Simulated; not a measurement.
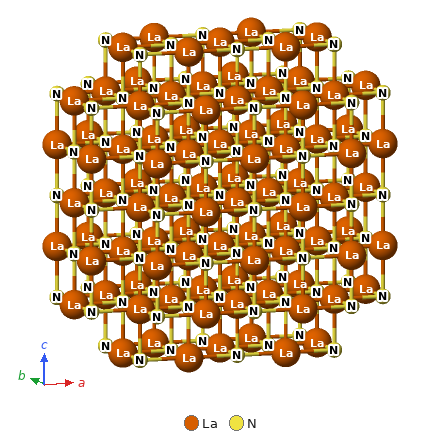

LaN (space group Fm-3m, No. 225). Coordinates: the input geometry of an electronic-structure calculation (not necessarily at equilibrium); the starting structure was generated, so it need not be a known form of this composition.

Bonds are taken as La–N below 3 Å; no other contact counts. Atoms with one bond or none are removed and atoms with two bonds are replaced by edges, until no such atom is left.

**What kind of net remains, and which atoms are its nodes?**

A uninodal 6-connected, three-periodic net: La and N are 6-connected nodes.

**Does the net have a name?**

It is the pcu net, known from NaCl, ReO3 and the B-X framework of perovskite.

**Is the net interpenetrated?**

It is a single net, without interpenetration.

**Give the first four terms of the coordination sequence (nodes one, two, three … edges away).**

La and N: 6, 18, 38, 66.

Time and hardware: the HSE06 single point behind this (2 atoms in its input) took 8.4 s of wall time on 4 threads (processor not recorded). The program was a development build.
